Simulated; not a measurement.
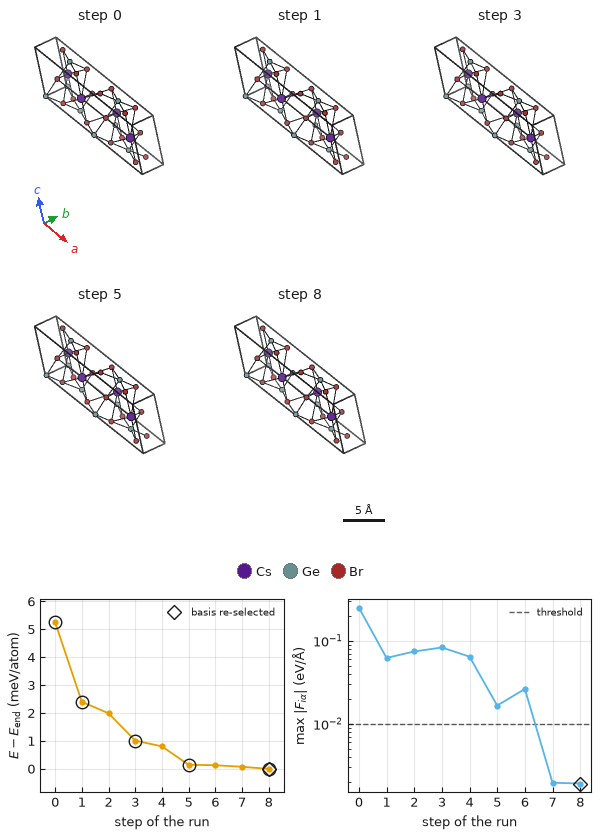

Frames of a relaxation of crystalline CsGeBr3 (built on the SrTiO3-140 type type), marked on the history of the run. The picture is a ball-and-stick view of the cell of the calculation, seen slightly off an axis.

Case: shaken.

Method: DFT, PBEsol, plane waves, PAW.

The input:
```yaml
crystal:
  lattice:
    - [-7.7790267172, 7.7513235565, 10.9519008357]
    - [3.8160278117, -3.8151415991, 5.3811376862]
    - [3.9184024777, 3.8440307183, -5.4331307289]
  atoms:
    - { symbol: Cs, position: [0.3721231434, 0.2428856082, 0.4987459737] }
    - { symbol: Cs, position: [0.1211868429, 0.7496623291, 0.4965873721] }
    - { symbol: Ge, position: [0.0046204038, -0.0001528705, 0.008004843] }
    - { symbol: Ge, position: [0.2521471627, 0.5020652729, 0.0036420109] }
    - { symbol: Br, position: [0.3733330543, 0.2510608616, 0.00409299] }
    - { symbol: Br, position: [0.1216307439, 0.2473405318, 0.4956293941] }
    - { symbol: Br, position: [0.3746980113, 0.7477975667, 0.5014850475] }
    - { symbol: Br, position: [0.124267323, 0.7435063751, 0.9928270931] }
    - { symbol: Br, position: [0.3719973424, 0.7536127174, -0.0089819288] }
    - { symbol: Br, position: [0.12889169, 0.2594782933, 0.0082603112] }
    - { symbol: Cs, position: [0.8757062327, 0.2461612778, 0.4962641884] }
    - { symbol: Cs, position: [0.6262073691, 0.7572230146, 0.5077874338] }
    - { symbol: Ge, position: [0.5020883183, 0.0058600655, 0.0098166294] }
    - { symbol: Ge, position: [0.7506092181, 0.495164532, -0.001861724] }
    - { symbol: Br, position: [0.8768874125, 0.2514208644, 0.0005756354] }
    - { symbol: Br, position: [0.6255268081, 0.2501996604, 0.5034691576] }
    - { symbol: Br, position: [0.8706327715, 0.7450822072, 0.4938405021] }
    - { symbol: Br, position: [0.6267469867, 0.7494439631, 1.0006483168] }
    - { symbol: Br, position: [0.8738192388, 0.7478985894, 0.0033889738] }
    - { symbol: Br, position: [0.6205974885, 0.2490430491, -0.0064806692] }
kpoints:
  mp_grid: { grid: [4, 4, 4] }
hamiltonian:
  xc: pbesol
scf:
  occupations: { method: fermi_dirac, width: 0.05 }
relax:
  f_tol: 0.01
  cell: {}
  max_steps: 120
```

Describe the path.

Over 7 accepted moves (8 points after the start) the energy falls by 5.3 meV per atom. The largest force component goes from 0.25 to 0.0019 eV/Å. The pressure goes from 0.33 to 0.00 GPa. At 1 point the geometry stayed and the basis and grid were re-selected for the new cell (energy shift of 0.1 meV per atom at most each time). The atom that moves furthest relative to the cell is Ge14 (0.16 Å along [2 2 3]). By element the largest moves are Ge 0.16 Å, Br 0.14 Å, Cs 0.06 Å. Cell: a 15.509 → 15.659 Å (+1.0 %), b 7.621 → 7.761 Å (+1.8 %), c 7.723 → 7.761 Å (+0.5 %), α 119.5° → 120.0°, β 120.2° → 119.7°, γ 90.2° → 90.0°. Volume +3.3 %. Among the contacts that change: Br9–Ge13 2.683 → 2.923 Å, Ge14–Br16 2.713 → 2.923 Å, Ge14–Br18 2.732 → 2.923 Å, Br5–Ge13 2.738 → 2.923 Å. Among the angles between lasting bonds that change: Ge13–Br16–Ge14 179.5° → 173.8°, Cs1–Br10–Ge4 91.1° → 85.4°, Cs12–Br15–Ge14 88.1° → 93.6°. The space group (tolerance 0.01 Å) goes from P1 (No. 1) to R3m (No. 160). Energy changes below include the shifts from bases selected anew. From step 0 to 1: Br atoms move most (0.06 Å), volume +0.9 %, energy −2.8 meV per atom. From step 1 to 3: Ge atoms move most (0.08 Å), volume +1.4 %, energy −1.4 meV per atom. From step 3 to 5: Ge atoms move most (0.05 Å), volume +0.7 %, energy −0.9 meV per atom. From step 5 to 8: Cs and Ge atoms move most (0.02 Å), volume +0.4 %, energy −0.1 meV per atom.

| step | E − E(0), meV/atom | largest force component, eV/Å | pressure, GPa | volume, Å³/atom | note |
| --- | --- | --- | --- | --- | --- |
| 0 | 0.00 | 0.2510 | 0.33 | 32.410 |  |
| 1 | -2.85 | 0.0623 | 0.06 | 32.697 |  |
| 2 | -3.26 | 0.0744 | -0.04 | 32.863 |  |
| 3 | -4.24 | 0.0831 | -0.10 | 33.144 |  |
| 4 | -4.45 | 0.0645 | -0.02 | 33.065 |  |
| 5 | -5.11 | 0.0166 | 0.01 | 33.361 |  |
| 6 | -5.12 | 0.0263 | 0.03 | 33.528 |  |
| 7 | -5.18 | 0.0020 | 0.00 | 33.492 |  |
| 8 | -5.25 | 0.0019 | 0.00 | 33.492 | same geometry, new basis |

Time and hardware: the PBEsol relaxation behind this (20 atoms in its input) took 36 s of wall time on one NVIDIA H100 GPU, with 2 threads of AMD EPYC 7R13 (Zen 3). The host was shared with other jobs. The program was a development build.
